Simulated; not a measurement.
TiS

```xyz
2
Lattice="3.5599 0.0000 0.0000 -1.7799 3.0830 0.0000 0.0000 0.0000 3.4743" Properties=species:S:1:pos:R:3 pbc="T T T"
Ti    0.0000    0.0000    0.0000
S     1.7800    1.0276    1.7371
```

Space group P-6m2; a generated structure, not necessarily the stable one; built by placing these elements on a known structure type; computed pressure about −20 GPa in this cell.

Computed with Kohn-Sham DFT of a periodic cell, PBE, built-in PAW.

### What will maps of the valence pseudo-density and electron localisation function show?

Ti–S (2.69 Å): ρ is about 0.27 e/Å³ halfway, with its minimum of 0.24 e/Å³ about 1.2 Å from Ti; the ELF peaks at about 0.85 in the valence shell of S, 0.8 Å from its nucleus, and is about 0.40 at the midpoint.

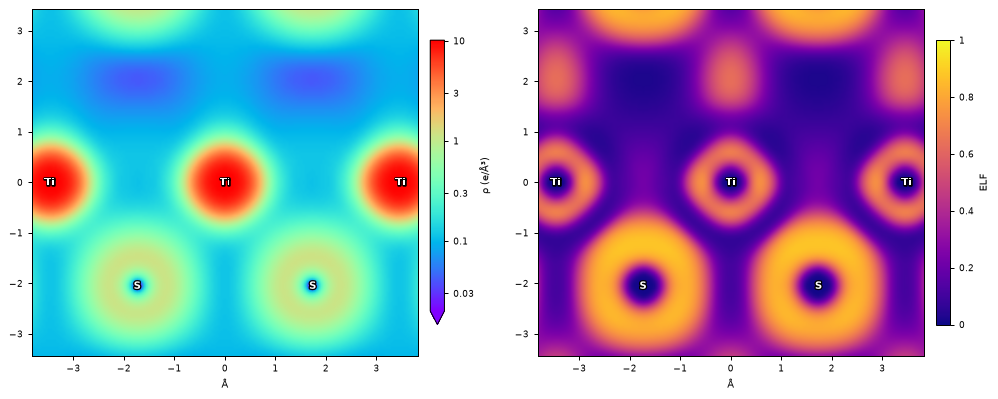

Computed valence pseudo-density and electron localisation function on the (110) plane of the conventional cell, in this order. 

The density is the valence pseudo-density of a PAW calculation; it isn't the true density close to the nuclei.

Time and hardware: a run of the PBE single point behind this (2 atoms in its input) took 2.4 s (wall time) on one thread of Intel Xeon at 2.3 GHz, with a peak memory of 0.36 GiB. The host was shared, so the time is rough. The program was a development build.
